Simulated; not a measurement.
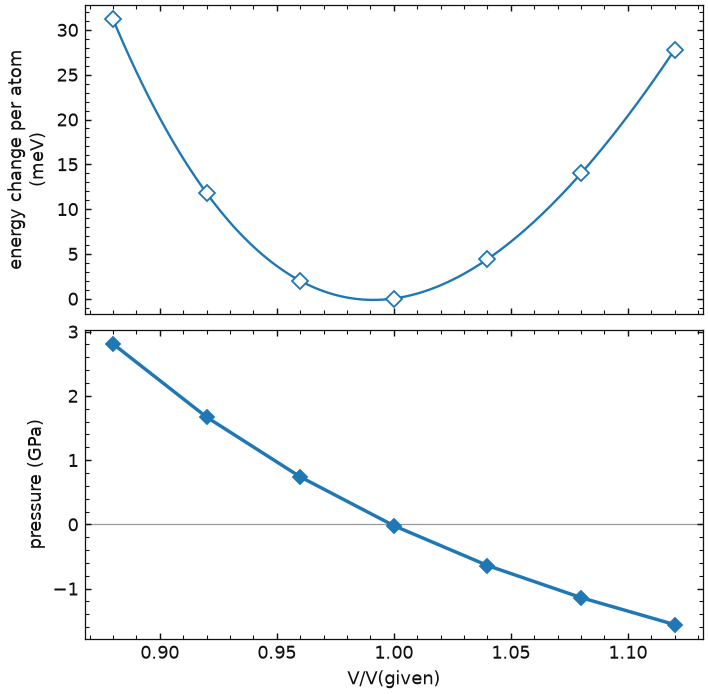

The plot gives the computed energy change per atom and pressure against V/V(given) for Yb, space group Im-3m (No. 229).

Cell as given: a = 3.632 Å, b = 3.632 Å, c = 3.632 Å, α = 109.47°, β = 109.47°, γ = 109.47°; 1 atom.

How it was computed, with an electronic-structure code: plane-wave DFT, scalar-relativistic PAW made under PBE with cores redone for the functional, no dispersion; the given relaxed cell is scaled uniformly, energy at zero smearing counts from the unscaled cell, pressure at the given Fermi-Dirac smearing is positive in compression. Level: revPBE, no spin polarisation.

- wave cutoff: 420 eV
- smearing width: 0.1 eV
- k mesh: 12×12×12

V(given) is 36.88 Å³/atom.

The numbers behind the figure:

```
V/V(given)  energy change per atom (meV)  pressure (GPa)
      0.88                         31.19            2.81
      0.92                         11.82            1.67
      0.96                          1.99            0.74
      1.00                          0.00           -0.02
      1.04                          4.41           -0.64
      1.08                         14.03           -1.14
      1.12                         27.79           -1.56
```

Time and hardware: 7 timed runs behind this (revPBE equation of state) took 1.1 to 1.9 s of wall time each (median 1.4 s), on 2 threads (processor not recorded). The program was a development build.
